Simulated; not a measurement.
## What a change does: single-point calculation on Rh

System: Rh (I4₁/amd, 2 atoms in the cell).
Method of run A: DFT, PBE, norm-conserving pseudopotentials, the program's default files, scalar-relativistic, no spin polarisation.

Text and figures count atoms from 1; the logs count them from 0 in places.

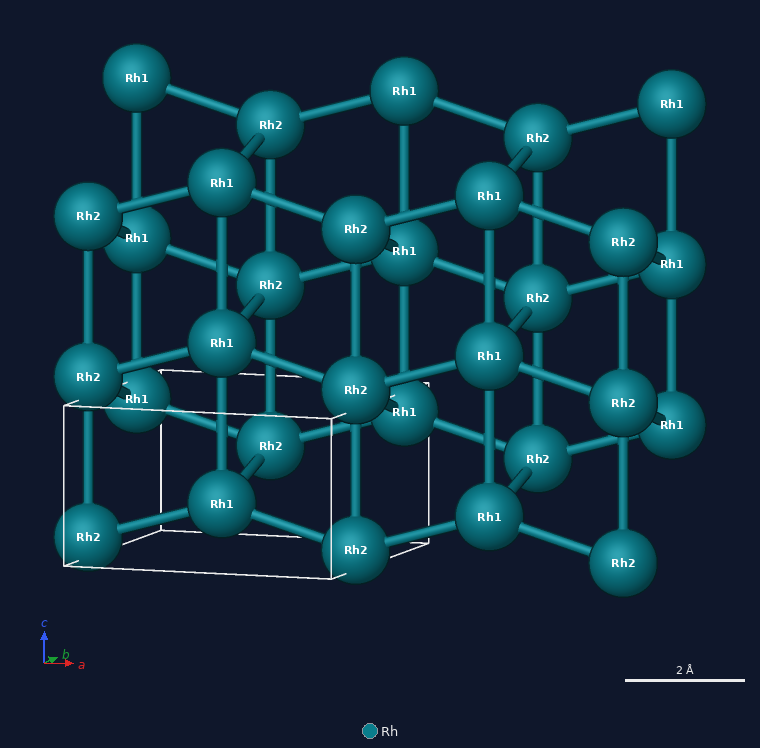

Figure 1. The structure (ball-and-stick view of the cell 2 times as large as that of the calculation, set on its symmetry axes, repeated 2 × 1 × 3, seen slightly off an axis; atoms are numbered from 1 in the order of the input). An atom can appear more than once, as a periodic image.

**The input, run A**
```yaml
crystal:
  lattice:
    - [-2.3944185201, 2.3944185201, 1.36203968]
    - [2.3944185201, -2.3944185201, 1.36203968]
    - [2.3944185201, 2.3944185201, -1.36203968]
  atoms:
    - { symbol: Rh, position: [-0.375, -0.125, -0.25] }
    - { symbol: Rh, position: [0.375, 0.125, 0.25] }
kpoints:
  mp_grid: { grid: [18, 18, 18] }
scf:
  occupations: { method: fermi_dirac, width: 0.08 }
hamiltonian:
  xc: pbe
  pseudopotentials: { kind: nc }
output:
  forces: true
  stress: true
  eigenvalues: true
```

Command:
```bash
dft run input.yaml --threads 1 --pin off --max-ram 2048MiB --backend cpu --events-out ev --progress --plain --runs-dir out
```

Hardware: 1 thread of Arm Neoverse V1, 24 GiB of memory available, shared host.

**Output, shortened to warnings, some set-up lines, iterations and results (run A)**
```
Basis set: ecut = 1197.300995 eV, 2971 PW (Γ), exchange–correlation on 90×90×90 points (8 copies of the dense FFT grid, shifted against one another)
Symmetry: 16 space group operations
k-points: 480 of 5832
Initial density: superposition of atomic densities (chi_scale 0.1, normalization cell)
[...]
SCF iter   1: F=—  HF=-6380.831521 eV  |F-HF|=—  |Δ(HF+E_count)|=         —  Δρ=9.24e-2  dr2=2.25e0  ethr=3.10e-3  ⟨swp⟩=7.6  Hψ=54302  notcnv=0
SCF iter   2: F=—  HF=-6380.265897 eV  |F-HF|=—  |Δ(HF+E_count)|=   5.66e-1  Δρ=3.55e-2  dr2=2.74e-1  ethr=3.10e-3  ⟨swp⟩=3.4  Hψ=21506  notcnv=0
SCF iter   3: F=—  HF=-6380.209185 eV  |F-HF|=—  |Δ(HF+E_count)|=   5.67e-2  Δρ=1.03e-2  dr2=1.14e-2  ethr=8.06e-4  ⟨swp⟩=3.0  Hψ=16955  notcnv=0
SCF iter   4: F=—  HF=-6380.210074 eV  |F-HF|=—  |Δ(HF+E_count)|=   8.89e-4  Δρ=1.10e-3  dr2=1.67e-4  ethr=3.35e-5  ⟨swp⟩=2.3  Hψ=16628  notcnv=0
SCF iter   5: F=—  HF=-6380.210154 eV  |F-HF|=—  |Δ(HF+E_count)|=   8.03e-5  Δρ=2.80e-4  dr2=1.28e-5  ethr=4.91e-7  ⟨swp⟩=2.5  Hψ=18546  notcnv=0
SCF iter   6: F=—  HF=-6380.210149 eV  |F-HF|=—  |Δ(HF+E_count)|=   5.00e-6  Δρ=7.49e-5  dr2=7.34e-7  ethr=3.77e-8  ⟨swp⟩=2.4  Hψ=16931  notcnv=0
SCF iter   7: F=-6380.210149 eV  HF=-6380.210149 eV  |F-HF|=1.67e-8  |Δ(HF+E_count)|=   1.78e-7  Δρ=1.87e-5  dr2=5.41e-8  ethr=2.94e-10  ⟨swp⟩=9.6  Hψ=60805  notcnv=0
SCF 1 converged in 7 iterations: F = -6380.210149 eV  dr2 = 5.41e-8
SCF converged after 7 iterations
Free energy (F): -6380.210149 eV
Harris-Foulkes:  -6380.210149 eV  (|F-HF|=1.67e-8)
Internal energy: -6380.147493 eV  (E = F + TS)
E sigma→0 (E₀):  -6380.178821 eV
Entropy (-TS):   -0.062657 eV (-31.328 meV/atom)
Fermi energy:    19.295525 eV
--- Per-component energies (eV) ---
  E_band       = -262.639781
  E_kinetic    = 2113.352613
  E_local      = -4521.611423  (includes V_loc(G=0)·N_el)
  E_nonlocal   = 629.060548
  E_hartree    = 1184.454210
  E_xc         = -1028.581275
  E_vxc        = -852.352630  (∫ρ·V_xc dr)
  E_ewald      = -4756.822165
  E_smearing   = -0.062657  (= −TS)
  E_closure    = -0.000000  (closes the sum)
  Σ components = -6380.210149   (vs F -6380.210149, Δ=0.00e0)
--- Forces (eV/Å), atoms counted from 1 ---
  atom   1  Rh     0.00000000     0.00000000     0.00000000
  atom   2  Rh     0.00000000     0.00000000     0.00000000
  max |Σ_I F_I| component: 0.00e0 eV/Å
--- Stress (GPa, compression-positive) ---
        0.051247       0.000000      -0.000000
        0.000000       0.051247      -0.000000
        0.000000       0.000000       0.014418
  P = ⅓ Tr σ = 0.0390 GPa (0.390 kbar)
```

For run B the input was changed thus:
```diff
-    - [-2.3944185201, 2.3944185201, 1.36203968]
-    - [2.3944185201, -2.3944185201, 1.36203968]
-    - [2.3944185201, 2.3944185201, -1.36203968]
+    - [-2.0932058434, 2.0932058434, 1.1584555263]
+    - [2.0932058434, -2.0932058434, 1.1584555263]
+    - [2.0932058434, 2.0932058434, -1.1584555263]
```

What does this change do to the results?

With the same functional and potentials, run B lies 2845.0 meV per atom higher. The pressure goes from 0.04 to 252.95 GPa. The volume per atom goes from 15.62 to 10.15 Å³. The SCF takes 6 iterations against 7. The plane waves at Γ go from 2971 to 1891.

**Output, shortened to warnings, some set-up lines, iterations and results (run B)**
```
Basis set: ecut = 1197.300995 eV, 1891 PW (Γ), exchange–correlation on 72×72×72 points (8 copies of the dense FFT grid, shifted against one another)
Symmetry: 16 space group operations
k-points: 480 of 5832
Initial density: superposition of atomic densities (chi_scale 0.1, normalization cell)
[...]
SCF iter   1: F=—  HF=-6374.767937 eV  |F-HF|=—  |Δ(HF+E_count)|=         —  Δρ=8.49e-2  dr2=8.32e-1  ethr=3.10e-3  ⟨swp⟩=9.3  Hψ=63338  notcnv=0
SCF iter   2: F=—  HF=-6374.563833 eV  |F-HF|=—  |Δ(HF+E_count)|=   2.04e-1  Δρ=4.14e-2  dr2=1.69e-1  ethr=2.45e-3  ⟨swp⟩=2.8  Hψ=17118  notcnv=0  defer=1
SCF iter   3: F=—  HF=-6374.520090 eV  |F-HF|=—  |Δ(HF+E_count)|=   4.37e-2  Δρ=5.47e-3  dr2=3.14e-3  ethr=4.98e-4  ⟨swp⟩=3.0  Hψ=17864  notcnv=0  defer=1
SCF iter   4: F=—  HF=-6374.520177 eV  |F-HF|=—  |Δ(HF+E_count)|=   8.73e-5  Δρ=1.31e-3  dr2=9.78e-5  ethr=9.22e-6  ⟨swp⟩=2.4  Hψ=18162  notcnv=0  defer=1
SCF iter   5: F=—  HF=-6374.520161 eV  |F-HF|=—  |Δ(HF+E_count)|=   1.61e-5  Δρ=8.08e-5  dr2=3.08e-7  ethr=2.88e-7  ⟨swp⟩=2.5  Hψ=19889  notcnv=0  defer=1
SCF iter   6: F=-6374.520161 eV  HF=-6374.520161 eV  |F-HF|=5.16e-9  |Δ(HF+E_count)|=   1.60e-7  Δρ=1.23e-5  dr2=8.32e-9  ethr=2.94e-10  ⟨swp⟩=13.1  Hψ=68013  notcnv=0
SCF 1 converged in 6 iterations: F = -6374.520161 eV  dr2 = 8.32e-9
SCF converged after 6 iterations
Free energy (F): -6374.520161 eV
Harris-Foulkes:  -6374.520161 eV  (|F-HF|=5.16e-9)
Internal energy: -6374.483563 eV  (E = F + TS)
E sigma→0 (E₀):  -6374.501862 eV
Entropy (-TS):   -0.036598 eV (-18.299 meV/atom)
Fermi energy:    32.958445 eV
--- Per-component energies (eV) ---
  E_band       = 142.128729
  E_kinetic    = 2163.787129
  E_local      = -3488.913683  (includes V_loc(G=0)·N_el)
  E_nonlocal   = 635.601816
  E_hartree    = 852.940677
  E_xc         = -1044.800122
  E_vxc        = -874.227931  (∫ρ·V_xc dr)
  E_ewald      = -5493.099381
  E_smearing   = -0.036598  (= −TS)
  E_closure    = 0.000000  (closes the sum)
  Σ components = -6374.520161   (vs F -6374.520161, Δ=0.00e0)
--- Forces (eV/Å), atoms counted from 1 ---
  atom   1  Rh     0.00000000    -0.00000000     0.00000000
  atom   2  Rh     0.00000000     0.00000000     0.00000000
  max |Σ_I F_I| component: 2.78e-17 eV/Å
--- Stress (GPa, compression-positive) ---
      253.115245       0.000000       0.000000
        0.000000     253.115245      -0.000000
        0.000000      -0.000000     252.611194
  P = ⅓ Tr σ = 252.9472 GPa (2529.472 kbar)
```

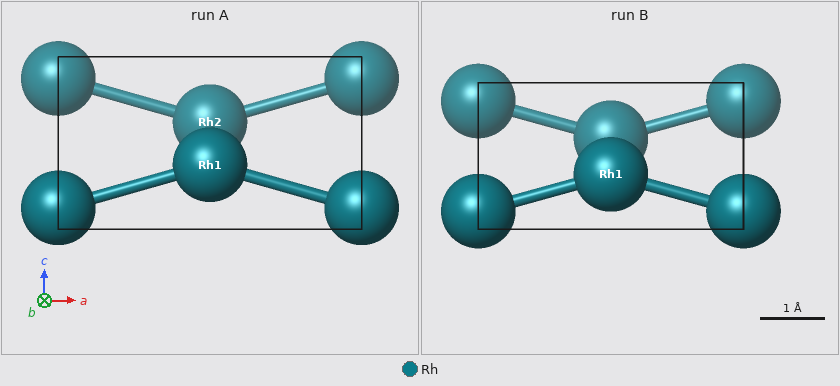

Figure 2. The two input geometries at one scale (ball-and-stick view of the cell 2 times as large as that of the calculation, set on its symmetry axes, along the b axis). No atom moves by more than 0.005 Å relative to the cell. The drawn cell changes as follows: a = b 4.789 → 4.186 Å (−12.6 %), c 2.724 → 2.317 Å (−14.9 %); the volume changes by −35.0 %. Among the contacts that change: Rh1–Rh1 2.724 → 2.317 Å, Rh1–Rh2 2.489 → 2.172 Å.

**The two runs side by side**

| quantity | run A | run B |
| --- | --- | --- |
| outcome | converged | converged |
| free energy per atom (eV) | −3190.1051 | −3187.2601 |
| energy per atom, smearing taken to zero (eV) | −3190.0894 | −3187.2509 |
| pressure (GPa) | 0.04 | 252.95 |
| volume per atom (Å³) | 15.62 | 10.15 |
| largest force (eV/Å) | 0.000 | 0.000 |
| SCF iterations | 7 | 6 |
| irreducible k-points | 480 | 480 |
| plane waves at Γ | 2971 | 1891 |
| wall time (shared host) | 65 s | 47 s |

For run B: The cell is under a pressure of 253 GPa at this level, so it is not at its volume of zero pressure.
